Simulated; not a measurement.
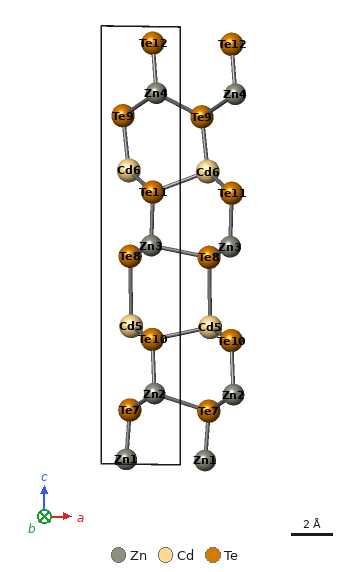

This is the input geometry for a relaxation of crystalline Zn₂CdTe₃ (a generated structure, set up in P1) (coarse preliminary run). The picture is a ball-and-stick view of the cell of the calculation, repeated 2 × 1 × 1 with one cell outlined, seen along the b axis.

Computed with an electronic-structure code, DFT PBE, scalar-relativistic, plane waves, PAW.

The input:
```yaml
crystal:
  lattice:
    - [4.4901686933, 0.0350108262, -0.0624806955]
    - [-2.2147641323, 3.8971979434, 0.0724575423]
    - [-0.3099195241, 0.236075475, 21.7607458742]
  atoms:
    - { symbol: Zn, position: [0.3155972712, 0.6533857835, 0.0107778542] }
    - { symbol: Zn, position: [0.6746468234, 0.301893512, 0.1620687656] }
    - { symbol: Zn, position: [0.6325730867, 0.3334653935, 0.49975649] }
    - { symbol: Zn, position: [0.6980278643, 0.2916545219, 0.8480359769] }
    - { symbol: Cd, position: [0.3793829163, 0.7357486304, 0.315219376] }
    - { symbol: Cd, position: [0.3477477582, 0.6191491127, 0.6707985176] }
    - { symbol: Te, position: [0.3616173251, 0.6762010892, 0.123576729] }
    - { symbol: Te, position: [0.3653979305, 0.6615117204, 0.4747851796] }
    - { symbol: Te, position: [0.2750217085, 0.6510362849, 0.7954173647] }
    - { symbol: Te, position: [0.6463567102, 0.374969381, 0.2855533626] }
    - { symbol: Te, position: [0.6519560582, 0.3176222662, 0.6219435203] }
    - { symbol: Te, position: [0.6516745473, 0.3833623044, 0.9620658636] }
basis:
  ecutwfc: 420
kpoints:
  mp_grid: { grid: [3, 3, 1] }
hamiltonian:
  xc: pbe
scf:
  occupations: { method: gaussian, width: 0.1 }
  lower_state_search: "off"
output:
  forces: true
  stress: true
  eigenvalues: true
relax:
  adjacent_minimum: "off"
  f_tol: 0.025
  max_steps: 60
  cell: { stress_tol: 0.25 }
```

Command:
```bash
dft run input.yaml --threads 4 --pin off --max-ram 8192MiB --backend cpu --events-out ev --progress --plain --runs-dir out
```

**Predict the outcome.**

After 4 accepted moves (5 points after the start) the energy has fallen by 177 meV per atom. The largest force component goes from 2.3 to 0.007 eV/Å. Pressure: 2.70 GPa at the start and 0.00 GPa at the end. At 1 point the geometry stayed and the basis and grid were re-selected for the new cell (energy shift of 0.1 meV per atom at most each time). Cd5 moves most relative to the cell: 0.48 Å along [−2 −3 1]. By element the largest moves are Cd 0.48 Å, Zn 0.32 Å, Te 0.30 Å. The drawn cell changes as follows: a 4.491 → 4.511 Å (+0.5 %), b 4.483 → 4.510 Å (+0.6 %), c 21.764 → 21.896 Å (+0.6 %), α 88.1° → 90.0°, β 91.6° → 90.0°, γ 119.2° → 120.0°; the volume changes by +0.9 %. Among the contacts that change: Cd5–Te8 3.477 → 2.841 Å, Zn4–Te9 3.203 → 2.735 Å, Zn3–Te8 2.351 → 2.733 Å, Zn1–Te12 3.027 → 2.738 Å. Among the angles between lasting bonds that change: Zn1–Te12–Zn4 127.7° → 108.1°, Te10–Cd5–Te10 122.2° → 105.8°, Cd5–Te10–Cd5 122.2° → 105.8°. Within 0.06 Å the space group is P1 at the start and P3m1 at the end; at a tighter tolerance it can be lower. Cost: 44 s on 4 threads of AMD EPYC 7R43 64-Core Processor (Zen 3) (shared host), peak memory 1.2 GiB.

Step by step:

| step | E − E(0), meV/atom | largest force component, eV/Å | pressure, GPa | volume, Å³/atom | note |
| --- | --- | --- | --- | --- | --- |
| 0 | 0.00 | 2.2693 | 2.70 | 31.863 |  |
| 1 | -127.64 | 1.1574 | 0.41 | 32.285 |  |
| 2 | -171.35 | 0.4701 | 0.48 | 31.818 |  |
| 3 | -177.11 | 0.0340 | 0.00 | 32.141 |  |
| 4 | -177.17 | 0.0070 | 0.00 | 32.148 |  |
| 5 | -177.23 | 0.0070 | 0.00 | 32.148 | same geometry, new basis |

The structure at the end:

```xyz
12
Lattice="4.5112 -0.0001 0.0008 -2.2557 3.9055 -0.0011 -0.0027 0.0013 21.8958" Properties=species:S:1:pos:R:3 pbc="T T T"
Zn    0.0000    2.6041    0.0324
Zn    2.2581    1.3015    3.5406
Zn    2.2498    1.3024   10.9733
Zn    2.2546    1.2981   18.4129
Cd   -0.0013    2.6120    7.3037
Cd   -0.0017    2.6013   14.7362
Te    0.0025    2.6031    2.7012
Te   -0.0052    2.6044   10.1442
Te   -0.0011    2.6000   17.5764
Te    2.2546    1.3097    6.2007
Te    2.2539    1.3001   13.6342
Te    2.2532    1.3031   21.0817
```

After the run, drawn alike:

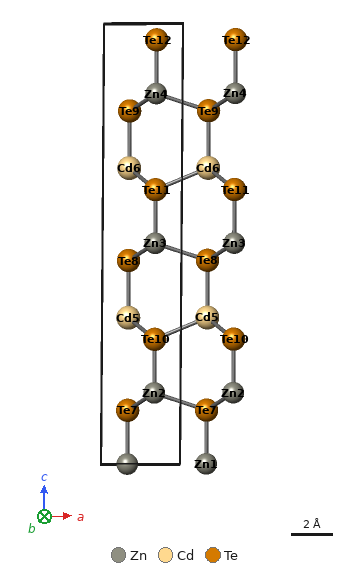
